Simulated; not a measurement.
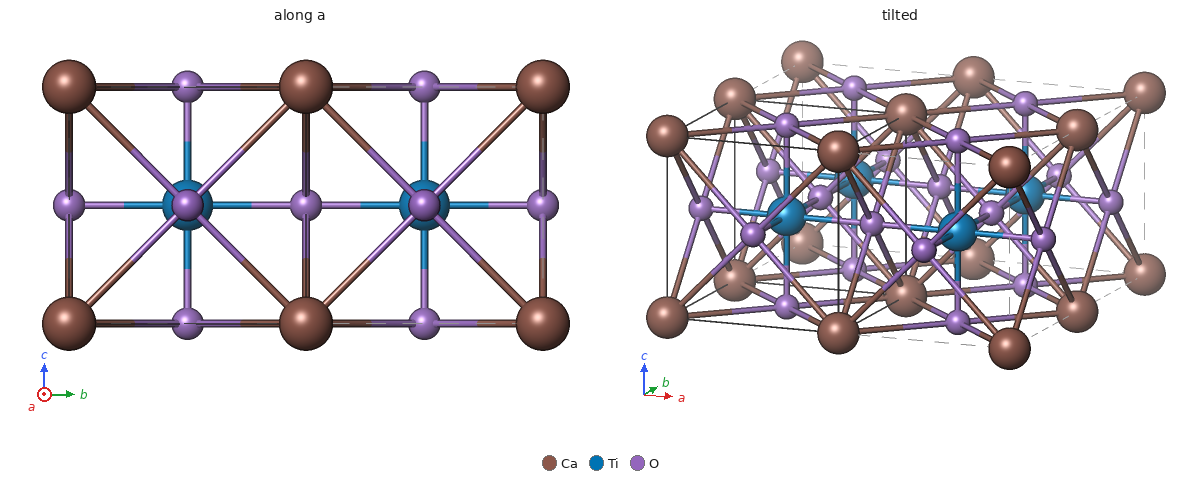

The figure gives a ball-and-stick picture of the atoms, viewed along the a axis and slightly off an axis. The drawing covers 2×2×1 cells, and the solid lines enclose one simulation cell.

Input for the calculation:
```yaml
crystal:
  lattice:
    - [3.8520183008, -0.0577802745, 0.0]
    - [-0.0577802745, 3.8520183008, 0.0]
    - [0.0, 0.0, 3.8520183008]
  atoms:
    - { symbol: Ca, position: [0.0, 0.0, 0.0] }
    - { symbol: Ti, position: [0.5, 0.5, 0.5] }
    - { symbol: O, position: [0.5, 0.5, 0.0] }
    - { symbol: O, position: [0.5, 0.0, 0.5] }
    - { symbol: O, position: [0.0, 0.5, 0.5] }
kpoints:
  mp_grid: { grid: [6, 6, 6] }
  band_path:
    path: [[0.0, 0.0, 0.0], [0.0, 0.5, 0.0], [0.5, 0.5, 0.0], [0.5, 0.5, 0.5]]
    npoints: 1
hamiltonian:
  xc: r2scan
scf:
  occupations: { method: fixed }
  n_extra_bands: 5
output:
  forces: true
  stress: true
  eigenvalues: true
```

Theory: DFT, r2SCAN, plane waves, PAW. Numerical settings: 500 eV cutoff, k-points on a 6×6×6 grid, no spin polarisation.

What is the electronic character?

Answer. A semiconductor at this level, with a gap of 2.25 eV, indirect; the smallest direct gap is 2.65 eV.

Would the cell expand or shrink if it could?

Answer. The computed pressure is 0.1 GPa, close to zero. The stress isn't hydrostatic: its largest component is 3.2 GPa in size.

The structure was taken from a structure type filled with these elements by a generator (whether the compound takes this form wasn't checked). The cell was then strained or its atoms displaced on purpose. It was run through an electronic-structure code as a DFT input.

The r2SCAN single point behind this (5 atoms in its input) took 7.3 s of wall time on 2 threads (processor not recorded). The program was a development build.
